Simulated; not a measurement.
# Two runs on Sn

System: Sn (Fd-3m, 2 atoms in the cell).
Method of the first run: DFT PBE, scalar-relativistic, plane waves, PAW, no spin polarisation.

The structure was made by a generator; it need not be a known phase. Text and figures count atoms from 1; the logs count them from 0 in places.

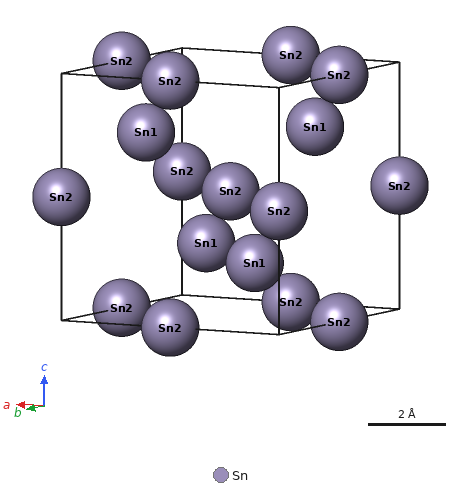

The structure as given in the input (spheres-only view of the cell 4 times as large as that of the calculation, set on its symmetry axes, seen at an oblique angle; atoms are numbered from 1 in the order of the input).

### Input, the first run
```yaml
crystal:
  lattice:
    - [0.0, 3.2686366104, 3.2686366104]
    - [3.2686366104, 0.0, 3.2686366104]
    - [3.2686366104, 3.2686366104, 0.0]
  atoms:
    - { symbol: Sn, position: [0.75, 0.75, 0.75] }
    - { symbol: Sn, position: [0.5, 0.5, 0.5] }
basis:
  ecutwfc: 600
  ecutrho_ratio: 5
kpoints:
  mp_grid: { grid: [12, 12, 12] }
hamiltonian:
  xc: pbe
scf:
  occupations: { method: gaussian, width: 0.05 }
output:
  forces: true
  stress: true
  eigenvalues: true
```

Hardware: 2 threads of an x86-64 CPU, shared host.

### Output, shortened to warnings, some set-up lines, iterations and results (the first run)
```
Basis set: ecut = 600 eV, 2277 PW (Γ), exchange–correlation on 90×90×90 points (8 copies of the dense FFT grid, shifted against one another)
Symmetry: 48 space group operations
k-points: 72 of 1728
Initial density: superposition of atomic densities (neutral atoms: chi_scale 0, normalization atom), corrected by the library's trained network
[...]
SCF iter   1: F=—  HF=-12048.402478 eV  |F-HF|=—  |Δ(HF+E_count)|=         —  Δρ=7.20e-4  dr2=5.97e-4  ethr=1.77e-3  ⟨swp⟩=6.1  Hψ=7100  notcnv=0
SCF iter   2: F=—  HF=-12048.401466 eV  |F-HF|=—  |Δ(HF+E_count)|=   1.01e-3  Δρ=5.68e-4  dr2=5.16e-4  ethr=2.13e-6  ⟨swp⟩=2.0  Hψ=2883  notcnv=0
SCF iter   3: F=—  HF=-12048.401565 eV  |F-HF|=—  |Δ(HF+E_count)|=   9.89e-5  Δρ=3.18e-4  dr2=2.07e-4  ethr=1.84e-6  ⟨swp⟩=2.9  Hψ=2351  notcnv=0
SCF iter   4: F=—  HF=-12048.401686 eV  |F-HF|=—  |Δ(HF+E_count)|=   1.21e-4  Δρ=2.44e-4  dr2=4.34e-5  ethr=7.40e-7  ⟨swp⟩=3.0  Hψ=2304  notcnv=0
SCF iter   5: F=—  HF=-12048.401717 eV  |F-HF|=—  |Δ(HF+E_count)|=   3.11e-5  Δρ=1.51e-4  dr2=1.16e-5  ethr=1.55e-7  ⟨swp⟩=2.0  Hψ=1584  notcnv=0
SCF iter   6: F=—  HF=-12048.401713 eV  |F-HF|=—  |Δ(HF+E_count)|=   4.17e-6  Δρ=3.37e-5  dr2=6.47e-7  ethr=4.15e-8  ⟨swp⟩=2.0  Hψ=2258  notcnv=0
SCF iter   7: F=-12048.401712 eV  HF=-12048.401712 eV  |F-HF|=2.01e-9  |Δ(HF+E_count)|=   2.20e-7  Δρ=3.10e-6  dr2=5.73e-9  ethr=3.57e-10  ⟨swp⟩=3.8  Hψ=5317  notcnv=0
SCF 1 converged in 7 iterations: F = -12048.401712 eV  dr2 = 5.73e-9
SCF converged after 7 iterations
Free energy (F): -12048.401712 eV
Harris-Foulkes:  -12048.401712 eV  (|F-HF|=2.01e-9)
Internal energy: -12048.401284 eV  (E = F + TS)
E sigma→0 (E₀):  -12048.401498 eV
Entropy (-TS):   -0.000429 eV (-0.214 meV/atom)
Fermi energy:    7.536148 eV
--- Per-component energies (eV) ---
  E_band       = -254.586883
  E_kinetic    = 374.453010
  E_local      = -2328.523653  (includes V_loc(G=0)·N_el)
  E_nonlocal   = -63.994464
  E_hartree    = 1335.070444
  E_xc         = -763.990539
  E_vxc        = -190.903114  (∫ρ·V_xc dr)
  E_paw        = -8275.779081  (= ΣΔE_a)
  E_vpaw       = -715.755261  (= ΣTr[D̂ρ^β])
  E_aug_tail   = -0.000000  (compensation charges beyond the density's cutoff)
  E_ewald      = -2325.637002
  E_smearing   = -0.000429  (= −TS)
  E_closure    = 0.000000  (closes the sum)
  Σ components = -12048.401712   (vs F -12048.401712, Δ=0.00e0)
--- Forces (eV/Å), atoms counted from 1 ---
  atom   1  Sn     0.00000000    -0.00000000     0.00000000
  atom   2  Sn     0.00000000     0.00000000     0.00000000
  max |Σ_I F_I| component: 6.01e-17 eV/Å
--- Stress (GPa, compression-positive) ---
        2.166611       0.000000      -0.000000
        0.000000       2.166611       0.000000
        0.000000       0.000000       2.166611
  P = ⅓ Tr σ = 2.1666 GPa (21.666 kbar)
```

For the second run the input was changed thus:
```diff
-    - [0.0, 3.2686366104, 3.2686366104]
-    - [3.2686366104, 0.0, 3.2686366104]
-    - [3.2686366104, 3.2686366104, 0.0]
+    - [0.0, 3.2459515666, 3.2459515666]
+    - [3.2459515666, 0.0, 3.2459515666]
+    - [3.2459515666, 3.2459515666, 0.0]
```

Predict how the results change.

With the same functional and potentials, the second run lies 12.0 meV per atom higher. The pressure goes from 2.17 to 3.17 GPa. The volume per atom goes from 34.92 to 34.20 Å³. The cell is scaled evenly with the atoms at fixed fractional positions, so −ΔP/Δ ln V estimates the bulk modulus midway between the two volumes: about 48 GPa. The number of SCF iterations is the same.

### Output, shortened to warnings, some set-up lines, iterations and results (the second run)
```
Basis set: ecut = 600 eV, 2277 PW (Γ), exchange–correlation on 90×90×90 points (8 copies of the dense FFT grid, shifted against one another)
Symmetry: 48 space group operations
k-points: 72 of 1728
Initial density: superposition of atomic densities (neutral atoms: chi_scale 0, normalization atom), corrected by the library's trained network
[...]
SCF iter   1: F=—  HF=-12048.378509 eV  |F-HF|=—  |Δ(HF+E_count)|=         —  Δρ=6.80e-4  dr2=4.28e-4  ethr=1.77e-3  ⟨swp⟩=6.0  Hψ=7098  notcnv=0
SCF iter   2: F=—  HF=-12048.377532 eV  |F-HF|=—  |Δ(HF+E_count)|=   9.77e-4  Δρ=5.25e-4  dr2=3.84e-4  ethr=1.53e-6  ⟨swp⟩=2.0  Hψ=2884  notcnv=0
SCF iter   3: F=—  HF=-12048.377624 eV  |F-HF|=—  |Δ(HF+E_count)|=   9.25e-5  Δρ=2.99e-4  dr2=1.68e-4  ethr=1.37e-6  ⟨swp⟩=2.8  Hψ=2353  notcnv=0
SCF iter   4: F=—  HF=-12048.377735 eV  |F-HF|=—  |Δ(HF+E_count)|=   1.11e-4  Δρ=2.13e-4  dr2=3.92e-5  ethr=6.01e-7  ⟨swp⟩=3.0  Hψ=2304  notcnv=0
SCF iter   5: F=—  HF=-12048.377770 eV  |F-HF|=—  |Δ(HF+E_count)|=   3.52e-5  Δρ=1.46e-4  dr2=1.02e-5  ethr=1.40e-7  ⟨swp⟩=2.0  Hψ=1584  notcnv=0
SCF iter   6: F=—  HF=-12048.377766 eV  |F-HF|=—  |Δ(HF+E_count)|=   3.93e-6  Δρ=3.93e-5  dr2=8.33e-7  ethr=3.64e-8  ⟨swp⟩=2.0  Hψ=2230  notcnv=0
SCF iter   7: F=-12048.377766 eV  HF=-12048.377766 eV  |F-HF|=6.02e-9  |Δ(HF+E_count)|=   3.67e-7  Δρ=4.75e-6  dr2=1.31e-8  ethr=3.57e-10  ⟨swp⟩=3.8  Hψ=5292  notcnv=0
SCF 1 converged in 7 iterations: F = -12048.377766 eV  dr2 = 1.31e-8
SCF converged after 7 iterations
Free energy (F): -12048.377766 eV
Harris-Foulkes:  -12048.377766 eV  (|F-HF|=6.02e-9)
Internal energy: -12048.377503 eV  (E = F + TS)
E sigma→0 (E₀):  -12048.377635 eV
Entropy (-TS):   -0.000263 eV (-0.132 meV/atom)
Fermi energy:    7.815245 eV
--- Per-component energies (eV) ---
  E_band       = -248.314509
  E_kinetic    = 375.032998
  E_local      = -2302.713904  (includes V_loc(G=0)·N_el)
  E_nonlocal   = -63.908428
  E_hartree    = 1325.290039
  E_xc         = -764.195917
  E_vxc        = -191.207071  (∫ρ·V_xc dr)
  E_paw        = -8275.992065  (= ΣΔE_a)
  E_vpaw       = -716.091108  (= ΣTr[D̂ρ^β])
  E_aug_tail   = -0.000000  (compensation charges beyond the density's cutoff)
  E_ewald      = -2341.890225
  E_smearing   = -0.000263  (= −TS)
  E_closure    = 0.000000  (closes the sum)
  Σ components = -12048.377766   (vs F -12048.377766, Δ=0.00e0)
--- Forces (eV/Å), atoms counted from 1 ---
  atom   1  Sn     0.00000000     0.00000000     0.00000000
  atom   2  Sn     0.00000000     0.00000000     0.00000000
  max |Σ_I F_I| component: 4.63e-17 eV/Å
--- Stress (GPa, compression-positive) ---
        3.166954      -0.000000       0.000000
        0.000000       3.166954      -0.000000
       -0.000000       0.000000       3.166954
  P = ⅓ Tr σ = 3.1670 GPa (31.670 kbar)
```

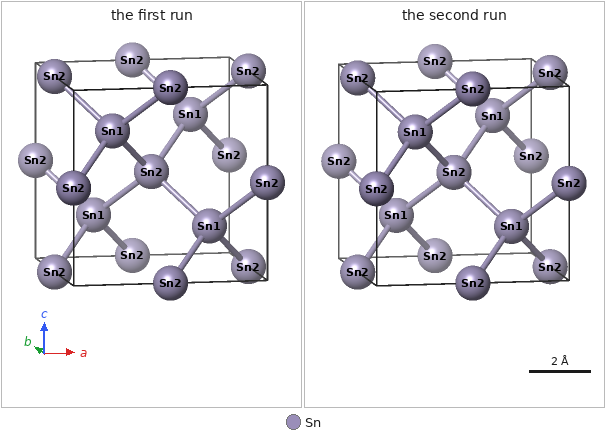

The two input geometries at one scale (ball-and-stick view of the cell 4 times as large as that of the calculation, set on its symmetry axes, seen slightly off an axis). No atom moves by more than 0.005 Å relative to the cell. The drawn cell changes as follows: a = b = c 6.537 → 6.492 Å (−0.7 %); the volume changes by −2.1 %. Among the contacts that change: Sn1–Sn2 2.831 → 2.811 Å.

### The two runs side by side

```tsv
quantity	the first run	the second run
outcome	converged	converged
free energy per atom (eV)	−6024.2009	−6024.1889
gap on the mesh (eV)	0.00	0.00
pressure (GPa)	2.17	3.17
volume per atom (Å³)	34.92	34.20
largest force (eV/Å)	0.000	0.000
SCF iterations	7	7
irreducible k-points	72	72
plane waves at Γ	2277	2277
wall time (shared host)	2.3 s	2.3 s
```
